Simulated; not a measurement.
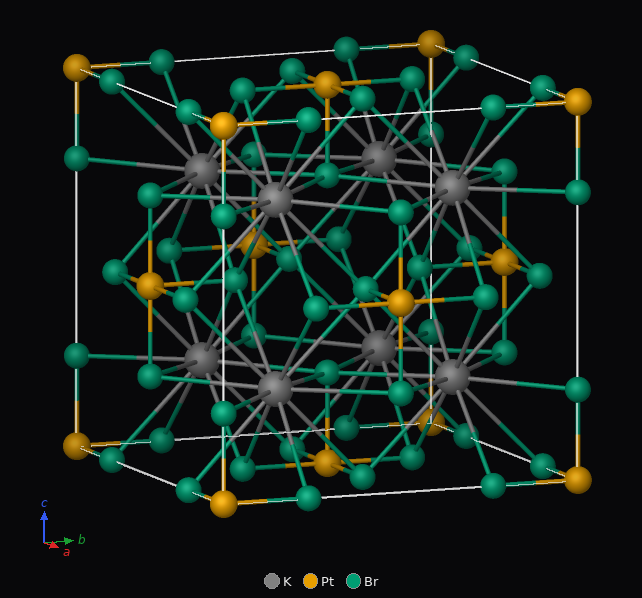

An orthographic ball-and-stick view of the structure, slightly off an axis. The box is the conventional unit cell; atoms on or close to its faces, edges and corners are drawn wherever they repeat.

K2PtBr6, space group Fm-3m (No. 225), a = 10.380 Å, b = 10.380 Å, c = 10.380 Å, α = 90.00°, β = 90.00°, γ = 90.00°. Its origin is a structure type filled with these elements by a generator (whether the compound takes this form wasn't checked). Earlier steps of the study may have refined or changed the cell and positions. It went into a calculation with the program.

This one geometry was computed with an electronic-structure code (DFT, plane waves, PAW) at four levels of theory: PBE with spin-orbit coupling, PBE, LDA and r2SCAN. It was relaxed beforehand with r2SCAN.

Question: Which level gives the highest pressure at this volume, and what does that say about its equilibrium volume?

Answer: Highest: PBE with spin-orbit coupling (1.2 GPa) and PBE (1.1 GPa), which points to the largest equilibrium volume. Lowest, with the smallest volume: LDA (-2.5 GPa). Levels within 0.5 GPa of each other can't be told apart.

Question: How does the band gap change with the level of theory?

Answer: LDA: a gap of 0.94 eV, indirect; PBE with spin-orbit coupling: a gap of 1.06 eV, indirect; PBE: a gap of 1.10 eV, indirect; r2SCAN: a gap of 1.34 eV, indirect.

Question: Collect the results in a table.

Answer:
| level | cutoff (eV) | k-mesh of the run's cell | gap (eV) | pressure (GPa) |
| --- | --- | --- | --- | --- |
| PBE with spin-orbit coupling | 420 | 4×4×4 | 1.06 | 1.2 |
| PBE | 420 | 4×4×4 | 1.10 | 1.1 |
| LDA | 420 | 4×4×4 | 0.94 | -2.5 |
| r2SCAN | 500 | 4×4×4 | 1.34 | 0.0 |

Gaps are taken on the k-mesh or band path of each run.

Time and hardware: 4 timed runs behind this (inputs of 9 atoms) took 14 to 81 s of wall time each, on 4 threads of Intel Xeon at 2.5 GHz (Skylake/Cascade Lake). Among them: LDA single point, 14 s; PBE band structure, 31 s; r2SCAN single point, 40 s. Launch command: `dft run input.yaml --threads 4 --pin off --max-ram 7372MiB --backend cpu --events-out ev --progress --plain --runs-dir out`. Each time covers all that its run computed. The hosts were shared with other jobs. The program was a development build.
